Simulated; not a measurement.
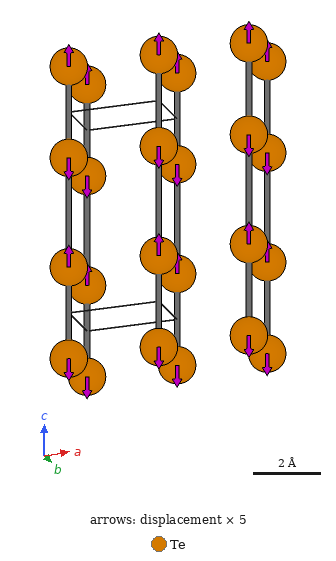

This is a relaxation of solid Te (a generated structure, set up in P6/mmm). The starting structure is drawn; purple arrows show the displacements (the part carried along by the change of the cell is left out), magnified 5 times.

A ball-and-stick model of the cell of the calculation, repeated 2 × 1 × 1 with one cell outlined, seen from a free direction.

Method: DFT PBE, scalar-relativistic, plane waves, PAW. Set-up: plane-wave cutoff 420 eV; k-point mesh 18 × 18 × 10; occupations gaussian; smearing width 0.1 eV; no spin polarisation; cell and atoms relaxed; force threshold 0.01 eV/Å; at most 80 steps.

> What happened in the run?

The largest moves relative to the cell, 0.14 Å, are those of Te atoms. The volume changes by −3.7 %, with a = b 3.491 → 3.419 Å (−2.1 %), c 6.123 → 6.149 Å (+0.4 %). Among the contacts that change: Te–Te 2.783 → 3.075 Å, Te–Te 3.340 → 3.075 Å. The space group stays P6/mmm (No. 191). Over 7 accepted moves (9 points after the start) the energy falls by 16.8 meV per atom. Largest force component: 0.11 eV/Å at the start, 0.00013 eV/Å at the end. Pressure: 0.25 GPa at the start and 0.00 GPa at the end. The line search rejected the trial step at point 6 of the run, counted from 0. The SCF was repeated once at an unchanged geometry on a basis and grid sized afresh for the cell, which shifted the energy by 0.2 meV per atom at most.

Cost: the PBE cell relaxation behind this (2 atoms in its input) took 2.6 min on one thread of AMD EPYC 7R43 (Zen 3), with a peak memory of 0.64 GiB. Launch command: `dft run input.yaml --threads 1 --pin off --max-ram 2048MiB --backend cpu --events-out ev --progress --plain --runs-dir out`. The host was shared with other jobs. The program was a development build.
